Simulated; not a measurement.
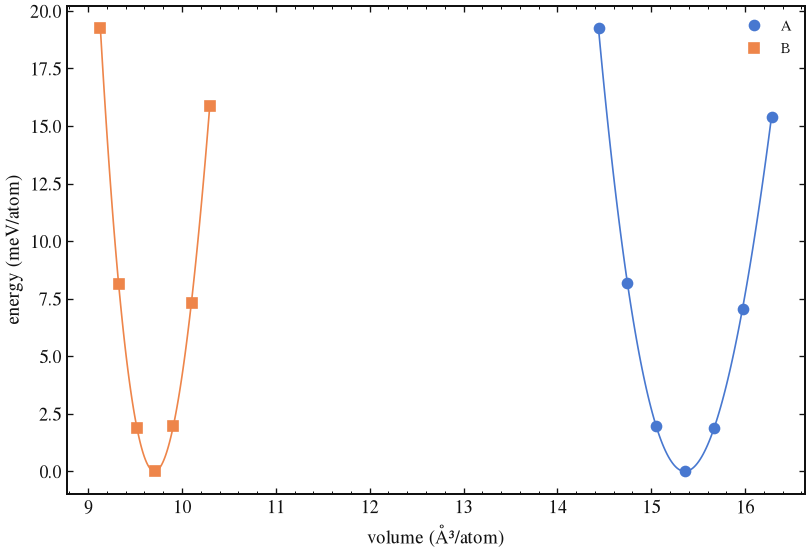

The figure compares two calculations of the energy against volume, each curve from its own zero. The first is for ZnO, space group Pm-3m (No. 221) (cell built by us, not taken from a database).

The cell holds 2 atoms.

Calculation: plane-wave DFT, no spin polarisation; energies at scaled volumes of the given cell, shape and fractions fixed, counted from the fit's minimum, third-order Birch-Murnaghan fit. Level: PBE.

k mesh 10×10×10; occupations Fermi–Dirac; smearing width 0.05 eV; potentials built-in PAW; wave cutoff 420 eV; density cutoff 1680 eV.

In the second, Zn is replaced by Sn on all its sites, which gives SnO in the same structure. The second calculation uses k mesh 9×9×9.

> Which of A and B is the second calculation, and what did the change do?

A. The equilibrium volume rises from 9.71 to 15.36 Å³/atom (+58 %) and the bulk modulus falls from 160 to 99 GPa (−38 %).

V0 and the bulk modulus come from third-order Birch–Murnaghan fits.

Cost: of two timed runs behind this (PBE equation of state; inputs of 2 atoms), the shorter needed 5.5 s of wall time and the longer 5.6 s, on one thread of Intel Xeon at 2.3 GHz. The hosts were shared with other jobs. The program was a development build.
